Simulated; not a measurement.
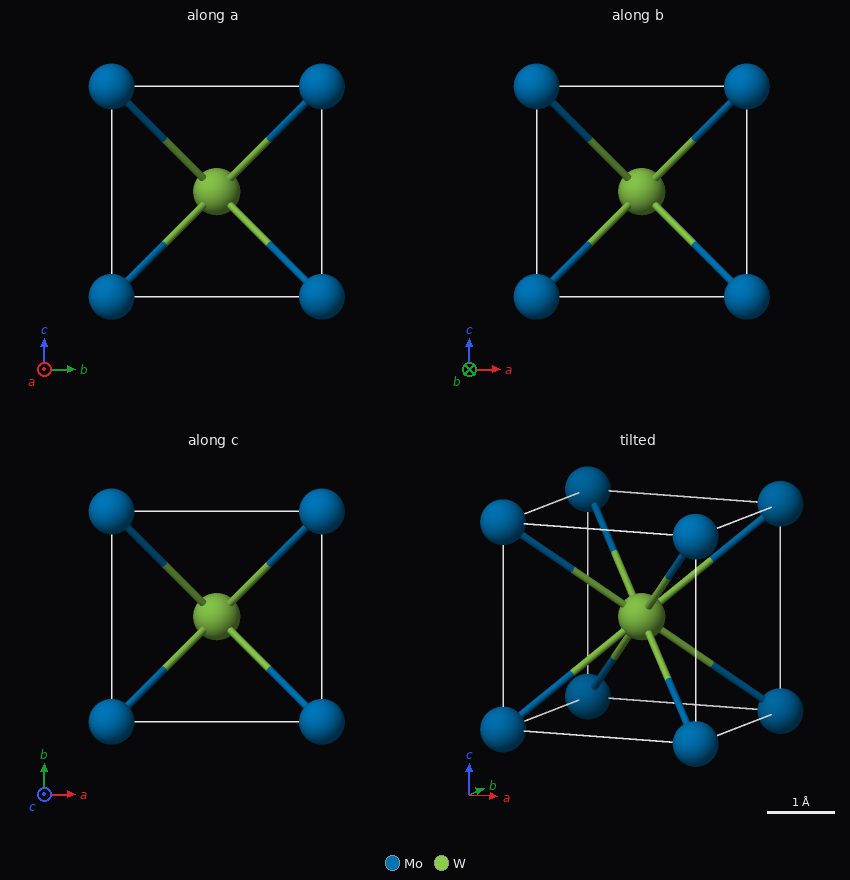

We look at a ball-and-stick model of the crystal along the a axis, along the b axis, along the c axis and slightly off an axis. The edges of the conventional unit cell are marked.

Lattice parameters: a = 3.172 Å, b = 3.172 Å, c = 3.172 Å, α = 90.00°, β = 90.00°, γ = 90.00°.

**Give the structure in the form of a table of Wyckoff sites.**

Space group Pm-3m (No. 221).
```tsv
atom	site	x	y	z
Mo	1a	0.0000	0.0000	0.0000
W	1b	0.5000	0.5000	0.5000
```

Provenance: a structure type filled with these elements by a generator (whether the compound takes this form wasn't checked). Earlier steps of the study may have refined or changed the cell and positions. It was run through an electronic-structure code as a DFT input.

The PBE phonon run behind this needed 57 s of wall time on one thread of Intel Xeon 6975P-C (Granite Rapids), with a peak memory of 1.4 GiB. The host was shared, and the program was a development build.
